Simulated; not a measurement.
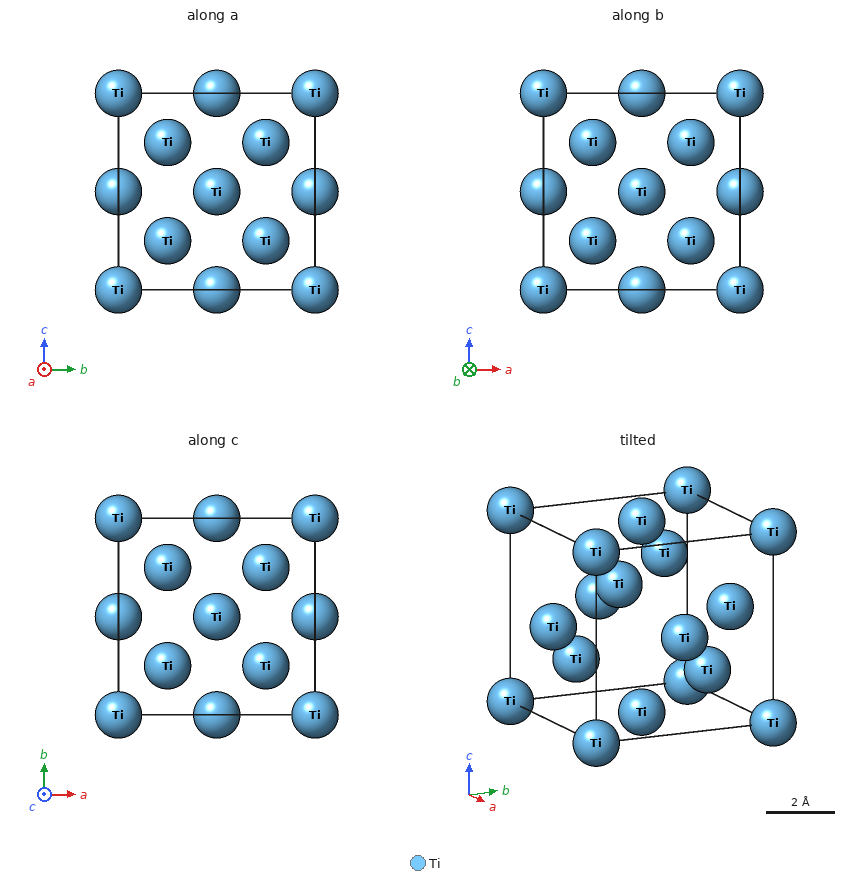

Spheres-only representation of a periodic structure, projected along the a axis, along the b axis, along the c axis and slightly off an axis. Atoms at the boundary of the conventional unit cell (the box) are drawn once for each face, edge or corner they touch.

Lattice parameters: a = 5.848 Å, b = 5.848 Å, c = 5.848 Å, α = 90.00°, β = 90.00°, γ = 90.00°. Put a along x and b in the xy plane.

Question: Put the structure into a POSCAR file.

Answer:
```
Ti
1.0
     5.848    0.000    0.000
     0.000    5.848    0.000
     0.000    0.000    5.848
Ti
8
Direct
  0.7500 0.7500 0.2500
  0.0000 0.5000 0.5000
  0.7500 0.2500 0.7500
  0.0000 0.0000 0.0000
  0.2500 0.7500 0.7500
  0.5000 0.5000 0.0000
  0.2500 0.2500 0.2500
  0.5000 0.0000 0.5000
```

Source of the structure: a structure type filled with this element by a generator (whether the element takes this form wasn't checked). Earlier steps of the study may have refined or changed the cell and positions. The program was used for an electronic-structure calculation on it.

Cost: the PBE equation of state behind this (2 atoms in its input) took 7.9 s (wall time) on one thread (processor not recorded). The program was a development build.
